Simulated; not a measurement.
## What a change does: single-point calculation on WSe$_{3}$

System: WSe$_{3}$ (I4/mmm, 4 atoms in the cell).
Method of run 1: DFT PBE, scalar-relativistic, plane waves, PAW, spin-polarised.

The structure was built on a prototype by a generator; it need not be a known phase. Text and figures count atoms from 1; the logs count them from 0 in places.

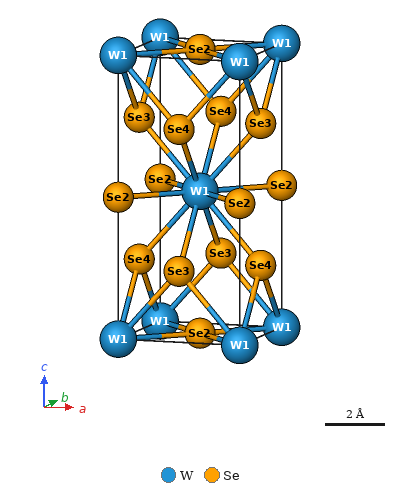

The input geometry (ball-and-stick view of the cell 2 times as large as that of the calculation, set on its symmetry axes, seen slightly off an axis; atoms are numbered from 1 in the order of the input).

Input file, run 1:
```yaml
crystal:
  lattice:
    - [-2.1972907733, 2.1972907733, 4.9082339352]
    - [2.1972907733, -2.1972907733, 4.9082339352]
    - [2.1972907733, 2.1972907733, -4.9082339352]
  atoms:
    - { symbol: W, position: [0.0, 0.0, 0.0] }
    - { symbol: Se, position: [0.5, 0.5, 0.0] }
    - { symbol: Se, position: [0.25, 0.75, 0.5] }
    - { symbol: Se, position: [0.75, 0.25, 0.5] }
basis:
  ecutwfc: 420
kpoints:
  mp_grid: { grid: [6, 6, 6] }
hamiltonian:
  xc: pbe
scf:
  occupations: { method: gaussian, width: 0.1 }
  lower_state_search: "off"
output:
  forces: true
  stress: true
  eigenvalues: true
  populations: true
magnetization:
  spin_polarized: true
```

Launched with:
```bash
dft run input.yaml --threads 1 --pin off --max-ram 2560MiB --backend cpu --events-out ev --progress --plain --runs-dir out
```

Hardware: 1 thread of Intel Xeon @ 2.50GHz (Skylake/Cascade Lake), 189 GiB of memory available, shared host.

Output, shortened to warnings, some set-up lines, iterations and results (run 1):
```
Basis set: ecut = 420 eV, 1865 PW (Γ), exchange–correlation on 80×80×80 points (8 copies of the dense FFT grid, shifted against one another)
Symmetry: 16 space group operations
k-points: 30 of 216
Initial density: superposition of atomic densities (chi_scale 0.1, normalization cell, long waves kept (reshape's long-wave potential 0.00 eV rms))
[...]
SCF iter   1: F=—  HF=-26782.431114 eV  |F-HF|=—  |Δ(HF+E_count)|=         —  Δρ=6.29e-2 (↑6.29e-2 ↓5.48e-2)  dr2=1.03e0  dr2_m=2.92e0  M=6.521 μB ∫|m|=6.617 μB  ethr=1.10e-3 …
SCF iter   2: F=—  HF=-26786.477321 eV  |F-HF|=—  |Δ(HF+E_count)|=         —  Δρ=2.69e-2 (↑2.69e-2 ↓2.22e-2)  dr2=5.07e-1  dr2_m=4.61e-1  M=3.387 μB ∫|m|=3.434 μB  β_m=0.30  …
SCF iter   3: F=—  HF=-26786.699040 eV  |F-HF|=—  |Δ(HF+E_count)|=   2.22e-1  Δρ=2.10e-2 (↑2.10e-2 ↓1.78e-2)  dr2=1.88e-1  dr2_m=2.98e-1  M=3.088 μB ∫|m|=3.168 μB  β_m=0.65  …
SCF iter   4: F=—  HF=-26787.093261 eV  |F-HF|=—  |Δ(HF+E_count)|=   3.94e-1  Δρ=9.36e-3 (↑9.36e-3 ↓4.22e-3)  dr2=2.59e-1  dr2_m=2.33e-2  M=2.434 μB ∫|m|=3.164 μB  β_m=0.58  …
SCF iter   5: F=—  HF=-26787.108991 eV  |F-HF|=—  |Δ(HF+E_count)|=   1.57e-2  Δρ=3.73e-3 (↑2.23e-3 ↓3.73e-3)  dr2=1.76e-2  dr2_m=5.97e-3  M=2.031 μB ∫|m|=3.241 μB  β_m=0.72  …
SCF iter   6: F=—  HF=-26787.116707 eV  |F-HF|=—  |Δ(HF+E_count)|=   7.72e-3  Δρ=1.91e-3 (↑1.42e-3 ↓1.91e-3)  dr2=8.60e-4  dr2_m=2.23e-3  M=1.967 μB ∫|m|=3.352 μB  β_m=0.86  …
SCF iter   7: F=—  HF=-26787.122756 eV  |F-HF|=—  |Δ(HF+E_count)|=   6.05e-3  Δρ=9.26e-4 (↑9.26e-4 ↓3.71e-4)  dr2=1.32e-3  dr2_m=3.02e-4  M=1.896 μB ∫|m|=3.519 μB  β_m=0.89  …
SCF iter   8: F=—  HF=-26787.122874 eV  |F-HF|=—  |Δ(HF+E_count)|=   1.18e-4  Δρ=3.30e-4 (↑3.30e-4 ↓2.33e-4)  dr2=4.74e-5  dr2_m=6.46e-5  M=1.894 μB ∫|m|=3.536 μB  β_m=0.92  …
SCF iter   9: F=—  HF=-26787.123008 eV  |F-HF|=—  |Δ(HF+E_count)|=   1.34e-4  Δρ=1.05e-4 (↑4.08e-5 ↓1.05e-4)  dr2=2.02e-5  dr2_m=3.66e-6  M=1.884 μB ∫|m|=3.563 μB  β_m=0.94  …
SCF iter  10: F=—  HF=-26787.123017 eV  |F-HF|=—  |Δ(HF+E_count)|=   8.70e-6  Δρ=2.44e-5 (↑1.55e-5 ↓2.44e-5)  dr2=1.59e-6  dr2_m=1.97e-7  M=1.883 μB ∫|m|=3.572 μB  β_m=0.96  …
SCF iter  11: F=—  HF=-26787.123017 eV  |F-HF|=—  |Δ(HF+E_count)|=   4.97e-7  Δρ=7.61e-6 (↑7.61e-6 ↓6.25e-6)  dr2=8.53e-8  dr2_m=2.80e-8  M=1.884 μB ∫|m|=3.574 μB  β_m=0.96  …
SCF iter  12: F=-26787.123017 eV  HF=-26787.123017 eV  |F-HF|=5.68e-10  |Δ(HF+E_count)|=   2.15e-8  Δρ=2.00e-6 (↑1.97e-6 ↓2.00e-6)  dr2=1.04e-8  dr2_m=1.82e-9  M=1.884 μB …
SCF 1 converged in 12 iterations: F = -26787.123017 eV  dr2 = 1.04e-8
SCF converged after 12 iterations
Magnetization: 1.8836 μB (31.9418 up, 30.0582 down)
Absolute magnetization: 3.5403 μB (∫|ρ↑−ρ↓|, with the PAW one-centre terms)
Spin contamination: 0.4922 ħ² per cell (⟨S²⟩ above its minimum at these occupations)
Per-site moments (μB) at R_I (Å): [(2.260532243093791, 1.2818183449822271), (-0.24061818285594502, 1.2818183449822271), (-0.2563046032112325, 1.281818344982227), (-0.2563046032112323, 1.281818344982227)]
Free energy (F): -26787.123017 eV
Harris-Foulkes:  -26787.123017 eV  (|F-HF|=5.68e-10)
Internal energy: -26787.105158 eV  (E = F + TS)
E sigma→0 (E₀):  -26787.114087 eV
Entropy (-TS):   -0.017860 eV (-4.465 meV/atom)
Fermi energy:    10.439802 eV
--- Per-component energies (eV) ---
  E_band       = -1312.903235
  E_kinetic    = 787.027159
  E_local      = -7594.054568  (includes V_loc(G=0)·N_el)
  E_nonlocal   = -1778.770424
  E_hartree    = 3634.480579
  E_xc         = -569.807011
  E_vxc        = -520.484684  (∫ρ·V_xc dr)
  E_paw        = -14300.117442  (= ΣΔE_a)
  E_vpaw       = 524.417804  (= ΣTr[D̂ρ^β])
  E_aug_tail   = -0.001828  (compensation charges beyond the density's cutoff)
  E_ewald      = -6965.861623
  E_smearing   = -0.017860  (= −TS)
  E_closure    = -0.000000  (closes the sum)
  Σ components = -26787.123017   (vs F -26787.123017, Δ=0.00e0)
--- Forces (eV/Å), atoms counted from 1 ---
  atom   1  W     -0.00000000     0.00000000     0.00000000
  atom   2  Se    -0.00000000     0.00000000    -0.00000000
  atom   3  Se     0.00000000    -0.00000000     0.00000000
  atom   4  Se    -0.00000000    -0.00000000     0.00000000
  max |Σ_I F_I| component: 2.78e-17 eV/Å
--- Stress (GPa, compression-positive) ---
      -12.596410      -0.000000       0.000000
       -0.000000     -12.596410      -0.000000
        0.000000       0.000000     -13.824838
  P = ⅓ Tr σ = -13.0059 GPa (-130.059 kbar)
--- Löwdin populations: 4 sites ---
  site symbol       q [e]    m [muB]
     0      W     13.3468     2.7676
     1     Se     16.2834    -0.2975
     2     Se     16.0797    -0.3067
     3     Se     16.0797    -0.3067
  spilling = 0.003395 (of n_electrons = 62.000000)
```

The input of run 2 differs as follows (lines with − go, lines with + come):
```diff
-  populations: true
-magnetization:
-  spin_polarized: true
```

How does run 2 compare with run 1?

With the same functional and potentials, run 2 lies 56.4 meV per atom higher. The pressure goes from −13.01 to −16.06 GPa. The SCF takes 8 iterations against 12. On the same kind of shared host run 2 took about 0.42 times as long. The two runs start from different initial densities, which also moves the count.

Output, shortened to warnings, some set-up lines, iterations and results (run 2):
```
Basis set: ecut = 420 eV, 1865 PW (Γ), exchange–correlation on 80×80×80 points (8 copies of the dense FFT grid, shifted against one another)
Symmetry: 16 space group operations
k-points: 30 of 216
Initial density: superposition of atomic densities (neutral atoms: chi_scale 0, normalization atom), corrected by the library's trained network
[...]
SCF iter   1: F=—  HF=-26786.910483 eV  |F-HF|=—  |Δ(HF+E_count)|=         —  Δρ=9.16e-3  dr2=1.41e-1  ethr=1.77e-3  ⟨swp⟩=5.8  Hψ=4235  notcnv=0
SCF iter   2: F=—  HF=-26786.899721 eV  |F-HF|=—  |Δ(HF+E_count)|=   1.08e-2  Δρ=3.65e-3  dr2=3.14e-2  ethr=2.27e-4  ⟨swp⟩=1.0  Hψ=1380  notcnv=0
SCF iter   3: F=—  HF=-26786.897601 eV  |F-HF|=—  |Δ(HF+E_count)|=   2.12e-3  Δρ=8.38e-4  dr2=1.60e-3  ethr=5.07e-5  ⟨swp⟩=1.0  Hψ=1110  notcnv=0
SCF iter   4: F=—  HF=-26786.897498 eV  |F-HF|=—  |Δ(HF+E_count)|=   1.03e-4  Δρ=2.36e-4  dr2=8.83e-5  ethr=2.58e-6  ⟨swp⟩=2.6  Hψ=1719  notcnv=0
SCF iter   5: F=—  HF=-26786.897481 eV  |F-HF|=—  |Δ(HF+E_count)|=   1.78e-5  Δρ=1.42e-4  dr2=3.28e-5  ethr=1.42e-7  ⟨swp⟩=2.0  Hψ=1911  notcnv=0
SCF iter   6: F=—  HF=-26786.897477 eV  |F-HF|=—  |Δ(HF+E_count)|=   3.44e-6  Δρ=4.70e-5  dr2=3.38e-6  ethr=5.29e-8  ⟨swp⟩=2.2  Hψ=2032  notcnv=0
SCF iter   7: F=—  HF=-26786.897478 eV  |F-HF|=—  |Δ(HF+E_count)|=   6.38e-7  Δρ=1.38e-5  dr2=2.58e-7  ethr=5.45e-9  ⟨swp⟩=2.0  Hψ=1700  notcnv=0
SCF iter   8: F=-26786.897478 eV  HF=-26786.897478 eV  |F-HF|=4.93e-9  |Δ(HF+E_count)|=   4.49e-9  Δρ=5.05e-6  dr2=2.36e-8  ethr=1.61e-10  ⟨swp⟩=7.8  Hψ=4533  notcnv=0
SCF 1 converged in 8 iterations: F = -26786.897478 eV  dr2 = 2.36e-8
SCF converged after 8 iterations
Free energy (F): -26786.897478 eV
Harris-Foulkes:  -26786.897478 eV  (|F-HF|=4.93e-9)
Internal energy: -26786.870967 eV  (E = F + TS)
E sigma→0 (E₀):  -26786.884222 eV
Entropy (-TS):   -0.026511 eV (-6.628 meV/atom)
Fermi energy:    10.357271 eV
--- Per-component energies (eV) ---
  E_band       = -1316.549167
  E_kinetic    = 783.710701
  E_local      = -7587.899883  (includes V_loc(G=0)·N_el)
  E_nonlocal   = -1778.874533
  E_hartree    = 3630.182735
  E_xc         = -568.131633
  E_vxc        = -518.257905  (∫ρ·V_xc dr)
  E_paw        = -14299.994903  (= ΣΔE_a)
  E_vpaw       = 524.406018  (= ΣTr[D̂ρ^β])
  E_aug_tail   = -0.001828  (compensation charges beyond the density's cutoff)
  E_ewald      = -6965.861623
  E_smearing   = -0.026511  (= −TS)
  E_closure    = -0.000000  (closes the sum)
  Σ components = -26786.897478   (vs F -26786.897478, Δ=0.00e0)
--- Forces (eV/Å), atoms counted from 1 ---
  atom   1  W     -0.00000000     0.00000000    -0.00000000
  atom   2  Se    -0.00000000     0.00000000    -0.00000000
  atom   3  Se     0.00000000     0.00000000     0.00000000
  atom   4  Se    -0.00000000     0.00000000     0.00000000
  max |Σ_I F_I| component: 1.73e-17 eV/Å
--- Stress (GPa, compression-positive) ---
      -14.115832       0.000000      -0.000000
        0.000000     -14.115832       0.000000
       -0.000000      -0.000000     -19.942752
  P = ⅓ Tr σ = -16.0581 GPa (-160.581 kbar)
```

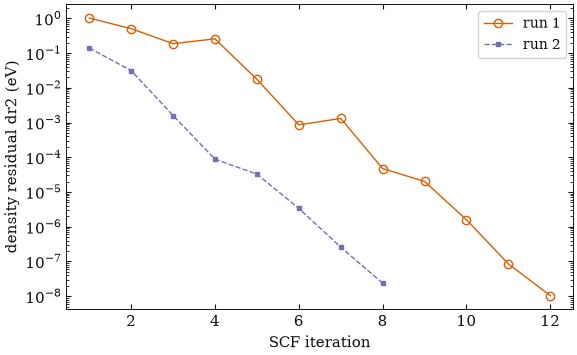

Convergence of the two runs: density residual dr2 against the SCF iteration. Run 1 takes 12 iterations in all, and run 2 takes 8.

The two runs side by side:

```csv
quantity,run 1,run 2
outcome,converged,converged
free energy per atom (eV),−6696.7808,−6696.7244
"energy per atom, smearing taken to zero (eV)",−6696.7785,−6696.7211
gap on the mesh (eV),0.00,0.00
net moment of the cell (μB),1.88,–
absolute moment of the cell (μB),3.54,–
pressure (GPa),−13.01,−16.06
largest force (eV/Å),0.000,0.000
SCF iterations,12,8
irreducible k-points,30,30
plane waves at Γ,1865,1865
wall time (shared host),51 s,21 s
```

For both runs: Spin–orbit coupling is left out, which matters for W. For run 1: Warnings: spin is on but no starting moments are given. The cell is under a tension of 13.0 GPa at this level, so it is not at its volume of zero pressure. For run 2: The cell is under a tension of 16.1 GPa at this level, so it is not at its volume of zero pressure.
